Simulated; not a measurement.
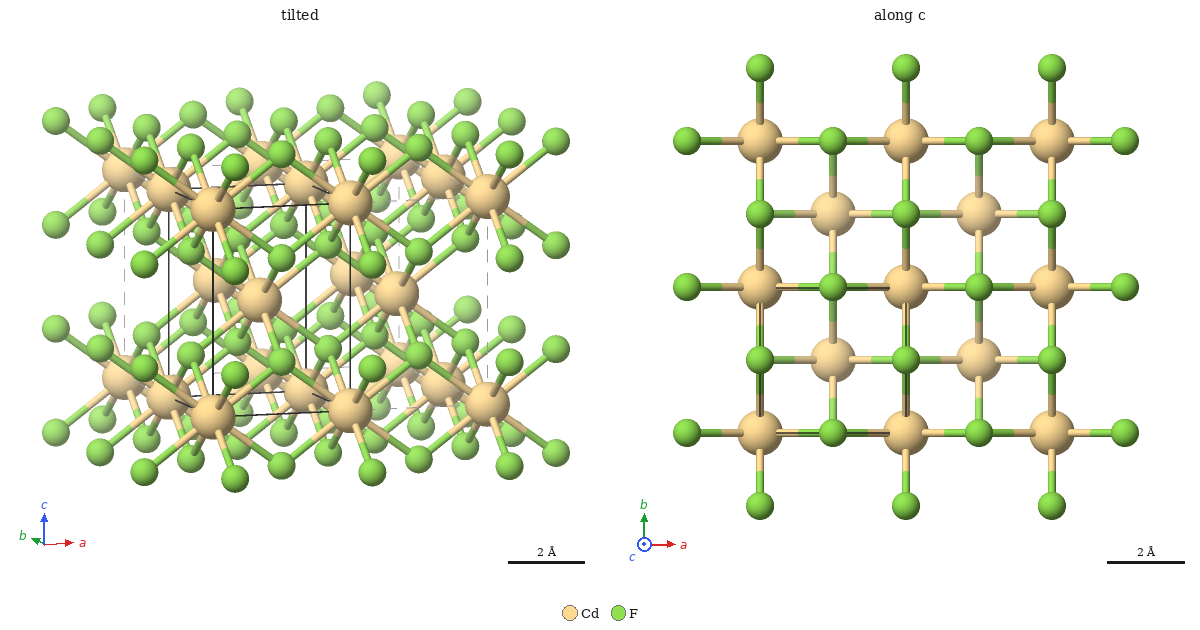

The crystal in a ball-and-stick representation, seen slightly off an axis and along the c axis. Shown are 2×2×1 repeats of the conventional unit cell, one of them outlined in solid lines. Some neighbours outside the box are added.

CdF$_{2}$, space group I4/mmm (No. 139), a = 3.81 Å, b = 3.81 Å, c = 5.55 Å, α = 90.00°, β = 90.00°, γ = 90.00°.

Run with DFT, r2SCAN, plane waves, PAW and these settings: a basis cut at 500 eV, k-points about 0.25 Å⁻¹ apart, no spin polarisation.

**What does the calculation say: metal or gapped?**

An insulator at this level, with a gap of 3.65 eV, indirect; the smallest direct gap is 4.17 eV.

**How far is the cell from zero pressure?**

The computed pressure is -3.1 GPa (stretched: it would shrink). The stress isn't hydrostatic: its largest component is 5.3 GPa in size.

Its origin is a structure type filled with these elements by a generator (whether the compound takes this form wasn't checked). The cell was then strained or its atoms displaced on purpose. A calculation with the program used it as input.

Timing: the r2SCAN single point behind this (3 atoms in its input) took 2.4 s of wall time on 4 threads (processor not recorded). The program was a development build.
